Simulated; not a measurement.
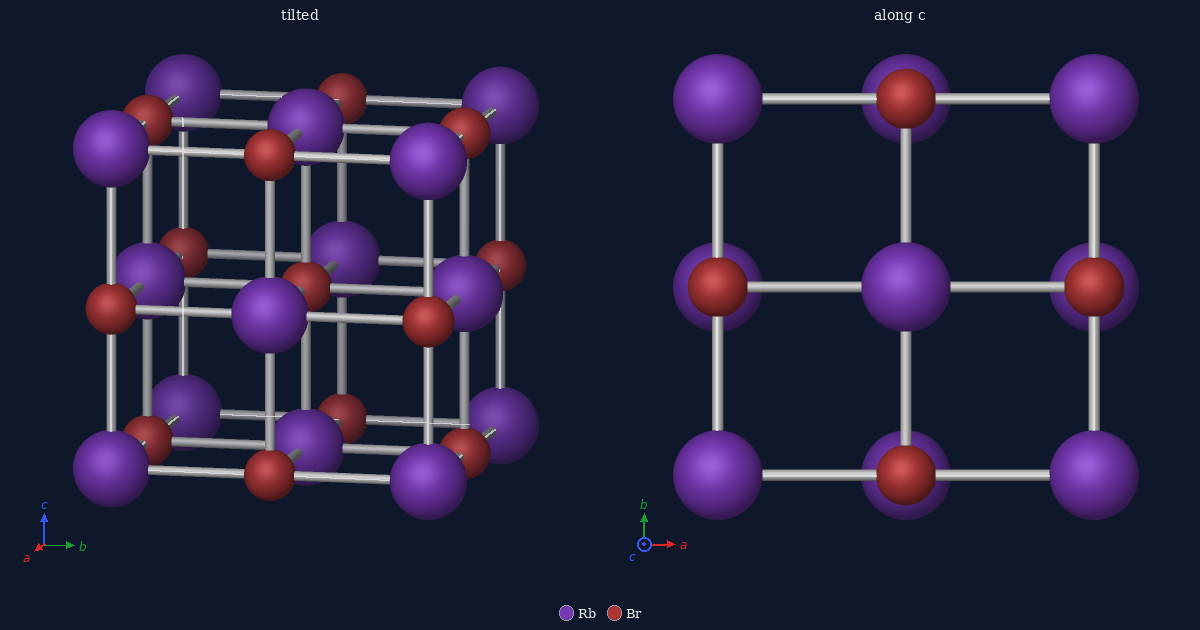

The crystal in a ball-and-stick representation, seen slightly off an axis and along the c axis. Lines trace the edges of the conventional unit cell.

RbBr, rock salt (NaCl type), space group Fm-3m (No. 225), a = 6.645 Å, b = 6.645 Å, c = 6.645 Å, α = 90.00°, β = 90.00°, γ = 90.00°. Its origin is a structure type filled with these elements by a generator (whether the compound takes this form wasn't checked). The cell was then strained or its atoms displaced on purpose. The program was used for an electronic-structure calculation on it.

This one geometry was computed with an electronic-structure code (DFT, plane waves, PAW) at three levels of theory: HSE06, PBE and r2SCAN. It was relaxed with r2SCAN and then strained.

How does the band gap change with the level of theory?

PBE: a gap of 4.62 eV, direct; r2SCAN: a gap of 5.23 eV, direct; HSE06: a gap of 5.80 eV, direct.

Collect the results in a table.

| level | cutoff (eV) | k-mesh of the run's cell | gap (eV) | pressure (GPa) |
| --- | --- | --- | --- | --- |
| HSE06 | 420 | 4×4×4 | 5.80 | 2.6 |
| PBE | 420 | 6×6×6 | 4.62 | 2.9 |
| r2SCAN | 500 | 6×6×6 | 5.23 | 2.4 |

Gaps are taken on the k-mesh, the band path or extra points of each run.

Wall-clock times with 2 atoms in the input: PBE single point, 1.2 s; r2SCAN single point, 3 s; HSE06 single point, 34 s. They ran on 2 threads (processor not recorded). This isn't a like-for-like benchmark. The program was a development build.
